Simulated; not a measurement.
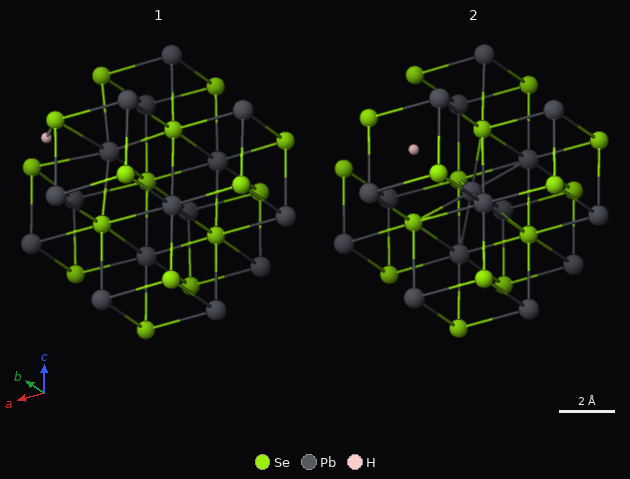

Two geometries of a defect cell of composition Se₃₂Pb₃₂H (cell charge +1), drawn at one scale. One is the start of a relaxation, the other its converged end. A ball-and-stick model of the atoms within 5.8 Å of the atom that moves most (axes of the cell of the calculation (origin shifted)), seen from a free direction.

All numbers below come from an electronic-structure code, DFT, PBEsol, PAW, plane waves. Settings: plane-wave cutoff 420 eV; k-point mesh 1 × 1 × 1; mesh shifted by (0.25, 0.25, 0.25); no spin polarisation; atoms relaxed in a fixed cell; force threshold 0.03 eV/Å; at most 80 steps.

Which of the two is the end point?

Structure 1 is the relaxed one. The atom that moves furthest is a Pb atom (2.30 Å along [1 1 1]). Largest moves by element: Pb 2.30 Å, H 2.15 Å, Se 0.23 Å. The cell doesn't change. Near-neighbour distances that change, for instance: Pb–Se 2.637 → 5.014 Å, Pb–Se 5.021 → 3.068 Å, Pb–Se 5.091 → 3.147 Å, Pb–Se 5.070 → 3.256 Å. New near contacts form, among them: H–Se (3.04 → 1.54 Å), Pb–Se (5.02 → 3.07 Å), Pb–Se (5.09 → 3.15 Å). Near contacts open, among them: Pb–Pb (2.61 → 4.07 Å), Pb–Pb (2.63 → 4.21 Å), Pb–Pb (2.65 → 4.17 Å), Pb–Se (2.64 → 5.01 Å). Bond angles that change, for instance: Pb–Se–Pb 123.0° → 175.7°, Pb–Se–Pb 124.7° → 177.2°, Pb–Se–Pb 124.0° → 174.6°. Over 19 geometry steps the energy falls by 7.808 eV per cell of the calculation. The largest force component goes from 3.5 to 0.015 eV/Å. The run took 19 s on 1 × NVIDIA GB200 with 8 threads of Arm Neoverse-V2, peak memory 2.2 GiB.

Limits of the set-up: the cell is charged, on a uniform background, and energies carry no finite-size correction.
